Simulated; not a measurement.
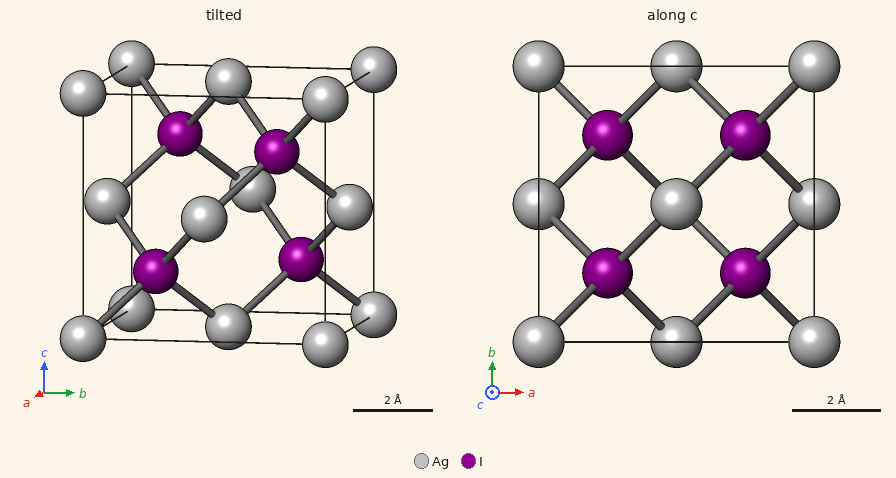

Figure: ball-and-stick view slightly off an axis and along the c axis. The parallelepiped is the conventional unit cell. Cell: a = 6.32 Å, b = 6.32 Å, c = 6.32 Å, α = 90.00°, β = 90.00°, γ = 90.00°.

Where the cell comes from: a generated cell, made by putting these elements into a known structure type (the compound may or may not exist in this form). No relaxation was applied. It went into a calculation with the program.

**In words:**

The formula is AgI. It is face-centred cubic, space group F-43m (No. 216). The prototype is zinc blende (sphalerite type). The cell has 8 atoms, namely 4 Ag, 4 I. Ag is surrounded by four I in a tetrahedral arrangement at about 2.7 Å. Each I atom has four Ag in a tetrahedral arrangement at about 2.7 Å around it. The bonds build a three-dimensional framework.

The numbers come from DFT, PAW plane waves, PBE, using cutoff 420 eV, k-points about 0.25 Å⁻¹ apart, Methfessel-Paxton smearing of 0.013 eV, no spin polarisation.

**Classify it as metallic or gapped, with the value.**

A semiconductor at this level, with a gap of 1.34 eV on the k-mesh.

**Predict the Bader charges.**

Ag +0.23 e; I -0.23 e.

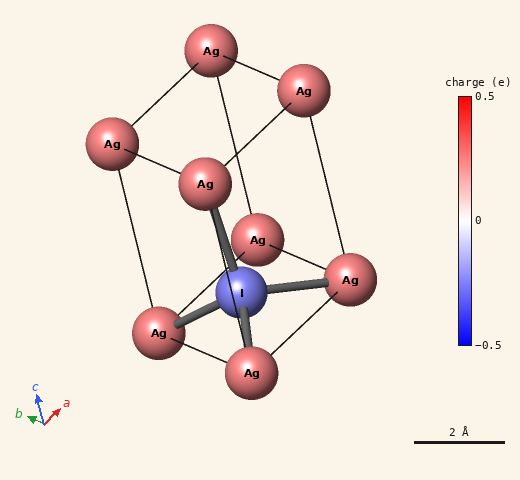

The atoms coloured by those charges. The run's cell of 2 atoms is drawn, so axes and origin can differ from the first picture.

**Can this geometry be taken as optimised?**

No. All forces vanish to within 0.01 eV/Å. The pressure is 5.4 GPa, so the cell would expand.

The run behind this (2 atoms in its input) took 21 s of wall time on one thread (processor not recorded). The program was a development build.
